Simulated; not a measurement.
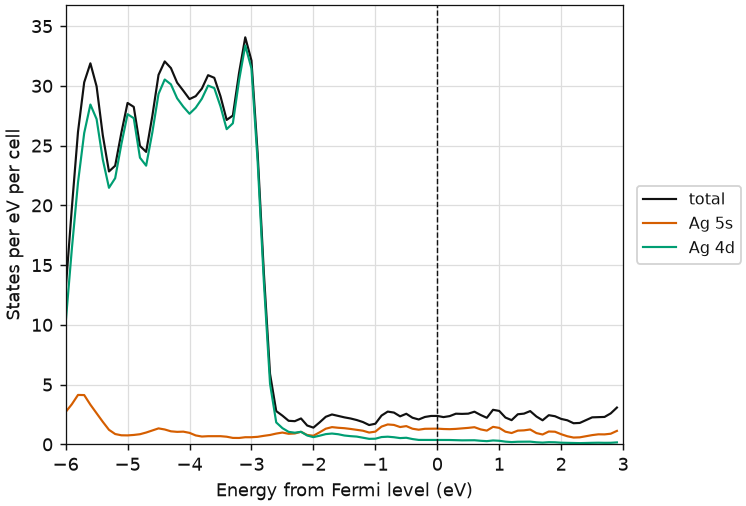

Density of states. Energies are counted from the Fermi level. The partial curves are projected on Löwdin-orthogonalised atomic shells; they sum to less than the total at higher energies, where shells without a projector contribute.

This input was run:

```
crystal:
  lattice:
    - [5.314226, -0.374933, 0.351354]
    - [-0.337787, 5.003911, -0.713609]
    - [0.323451, -0.69821, 6.234147]
  atoms:
    - { symbol: Ag, position: [0.5309459115, 0.6007797687, 0.9307435217] }
    - { symbol: Ag, position: [0.3074508174, 0.7126356378, 0.3750994686] }
    - { symbol: Ag, position: [0.9755210797, 0.3790116125, 0.0421383182] }
    - { symbol: Ag, position: [0.751392753, 0.4900233387, 0.4860414532] }
    - { symbol: Ag, position: [0.4190922334, 0.156729458, 0.152821874] }
    - { symbol: Ag, position: [0.1963923391, 0.2678050262, 0.5971062459] }
    - { symbol: Ag, position: [0.0872428294, 0.8232037872, 0.8196805595] }
    - { symbol: Ag, position: [0.6429168912, 0.0456313105, 0.7087731005] }
    - { symbol: Ag, position: [0.8628692354, 0.9344394211, 0.2636989738] }
basis:
  ecutwfc: 420
kpoints:
  mp_grid: { grid: [6, 7, 6] }
hamiltonian:
  xc: pbe
scf:
  occupations: { method: gaussian, width: 0.1 }
  n_extra_bands: 8
output:
  forces: true
  stress: true
  eigenvalues: true
  populations: true
  dos:
    method: { smearing: { sigma: 0.1, scheme: gaussian } }
    projected: true
    de: 0.02
  write_density: true
  write_potential: true
  elf: true
  volumetric_format: npy
```

Run as:
```bash
dft run input.yaml --threads 2 --pin off --max-ram 5120MiB --backend cpu --events-out ev --progress --plain --runs-dir out
```

What is the density of states at the Fermi level?

It is a metal. The density of states at the Fermi level is about 2.3 per eV and cell (mean within 0.25 eV), or 0.26 per atom.

Where is the centre of the Ag 4d band?

Over the range shown, the centre of the Ag 4d weight lies 4.2 eV below the Fermi level, and the shell is essentially full.

What carries the states at the Fermi level?

By projected weight, the states within 0.3 eV of the Fermi level are Ag 5s (75 %) and Ag 4d (20 %); the projections cover about 70 % of the total there.

Cost: the PBE single point behind this (9 atoms in its input) took 4.7 min of wall time on 2 threads of AMD EPYC (Zen 3), with a peak memory of 1.4 GiB. The host was shared, and the program was a development build.
